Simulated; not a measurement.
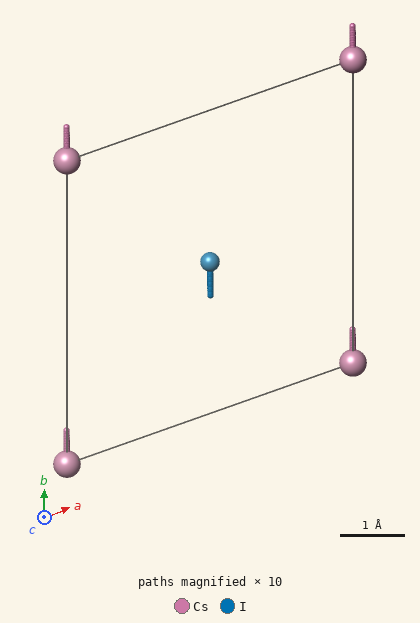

First-principles dynamics of a 2-atom cell of CsI (built on the rocksalt type), 20 fs long. Dots mark each atom's position at evenly spaced times, in the colour of its element; spheres stand at the starting positions. The excursions are magnified 10 times. Seen along the c axis in the reduced simulation cell.

These are results of DFT, PBEsol, plane waves, PAW, not measurements. Settings: plane-wave cutoff 420 eV; k-point mesh 4 × 4 × 4; Fermi-Dirac smearing 0.069 eV; constant energy (NVE); velocities drawn for 800 K; time step 1 fs.

The input:
```yaml
crystal:
  lattice:
    - [0.0, 3.8932108155, 3.8932108155]
    - [3.8932108155, 0.0, 3.8932108155]
    - [3.8932108155, 3.8932108155, 0.0]
  atoms:
    - { symbol: Cs, position: [0.0, 0.0, 0.0] }
    - { symbol: I, position: [0.5, 0.5, 0.5] }
kpoints:
  mp_grid: { grid: [4, 4, 4] }
hamiltonian:
  xc: pbesol
scf:
  occupations: { method: fermi_dirac, width: 0.069 }
md:
  ensemble: nve
  temperature: 800
  timestep: 1.0
  n_steps: 20
  initial_velocities: maxwell_boltzmann
  seed: 3648
```

Command:
```bash
dft run input.yaml --threads 4 --pin off --max-ram 3686MiB --backend cpu --events-out ev --progress --plain --runs-dir out
```

**How do the atoms move?**

In the second half of the run the atoms are, in the root-mean-square, this far from where they began (common drift taken out): Cs 0.04 Å, I 0.04 Å. The run lasts only 20 fs, too short to tell vibration from diffusion. The mean temperature in the second half is 782 K (standard deviation 7 K). The potential energy in the second half lies on average 1.2 meV per atom above the first frame. The total energy stays between 0 and 0 meV per atom of its start. A straight-line fit has a slope that amounts to 0 meV per atom over 20 fs (under 0.1 % of the mean kinetic energy), and the ripple about it is under 0.1 % of the kinetic energy's fluctuation. With a drift under 2 % and a ripple under 7 %, the integration is accurate.

Cost: 34 s on 4 threads of Arm Neoverse N1, with other jobs on the host, peak memory 0.47 GiB.
